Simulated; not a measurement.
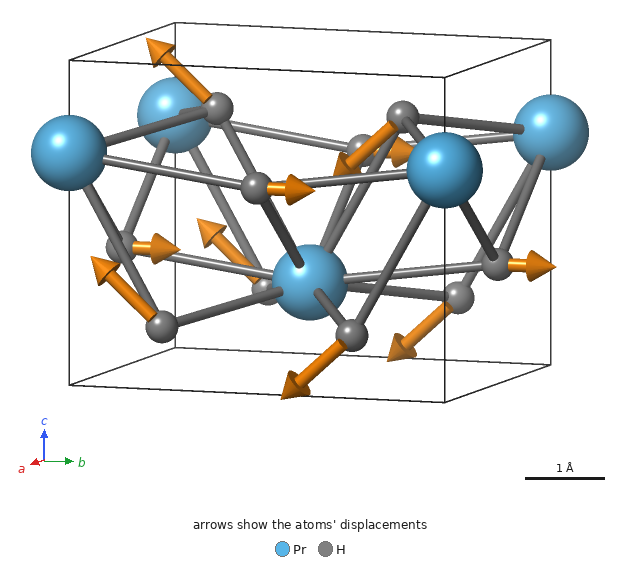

Normal modes of a crystal of PrH₃ (a generated structure), space group Pmmn (No. 59), at the zone centre. The optical levels lie at 114, 120, 145, 441, 501, 502, 555, 638, 673, 759, 785, 828, 906, 919, 938, 944, 950, 1059, 1074, 1097, 1115 cm⁻¹. One mode is drawn. Displacements are drawn as orange arrows; their common scale and sign are arbitrary. Style: ball-and-stick. Shown: the cell of the calculation, slightly off an axis.

Theory: DFT PBE, scalar-relativistic, plane waves, PAW; 4f electrons in the core of a trivalent norm-conserving potential. Set-up: plane-wave cutoff 660 eV; k-point mesh 8 × 6 × 8; occupations fixed; no spin polarisation.

Frequencies are those without the non-analytic (LO–TO) term.

> Which of these frequencies is the drawn mode's?

The level at 759 cm⁻¹. This is the B₂u mode, optical level 10 of 21, counted from below, infrared-active by symmetry. The Pr atoms hardly move; it stretches the H–Pr bonds (2.51 Å). Its infrared intensity is 3.9 (D/Å)²/amu.

Run time: the PBE phonon run behind this needed 31 min of wall time on one thread of Intel Xeon at 2.7 GHz, with a peak memory of 2.2 GiB. Launch command: `dft run input.yaml --threads 1 --pin off --max-ram 2560MiB --backend cpu --events-out ev --progress --plain --runs-dir out`. The host was shared, so the time is rough. The program was a development build.
